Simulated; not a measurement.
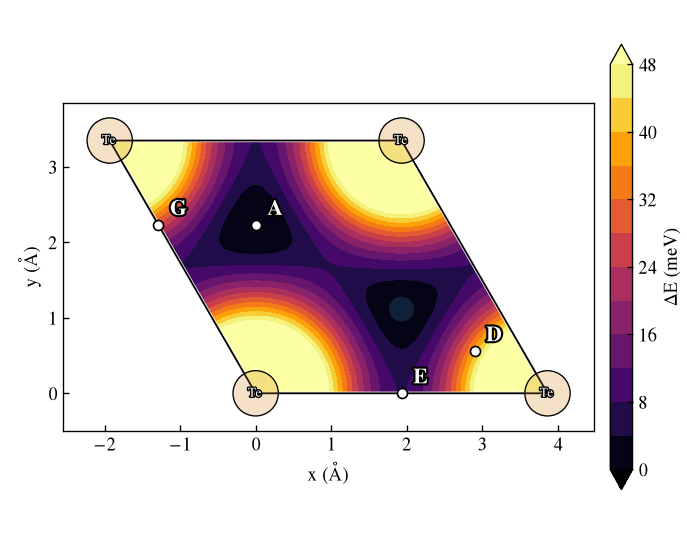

CO on a two-dimensional sheet of HfTe₂ of the 1H type (12 atoms of substrate and one adsorbate in a 2 × 2 cell). CO (O end down) is moved over the surface cell at a fixed height above a rigid substrate; the origin of the map has the adsorbate above Te5; the height is held at 3.20 Å. Places are given modulo a cell vector. The map is drawn in real space over the plane of the surface. The scan uses a 6 × 6 grid; 10 points were computed and 26 follow by symmetry. Places are given in fractions of the 1 × 1 surface cell. Energies: meV, counted from the lowest grid point. At a fixed height the lowest place need not be the adsorption site. Method: DFT PBE+D3(BJ), scalar-relativistic, plane waves, PAW. Settings: cutoff 420 eV, k-mesh 6×6×1, gaussian smearing 0.05 eV, no spin polarisation.

Drawn: filled contours, labelled circles for the atoms of the top layer and small ones for the second layer, the outline of one cell of the plane, one colour for all values above the top of the scale, lettered points. Between grid points the surface is interpolated.

**Is E the lowest point of the computed grid?**

No. E lies 8 meV above the lowest grid point, which is at a threefold hollow, (2/6, 4/6) of the cell vectors.

**Rank the lettered points by energy, lowest first.**

A (0 meV), E (8 meV), G (27 meV), D (38 meV).

PAW datasets: the set soft_1.

A run of the calculation behind this (14 atoms in its input) needed 27 min of wall time on 2 threads of Arm Neoverse V2. Command: `dft run input.yaml --threads 2 --pin off --max-ram 6144MiB --backend cpu --events-out ev --progress --plain --runs-dir out`. The host was shared, so the time is rough. The program was a development build.
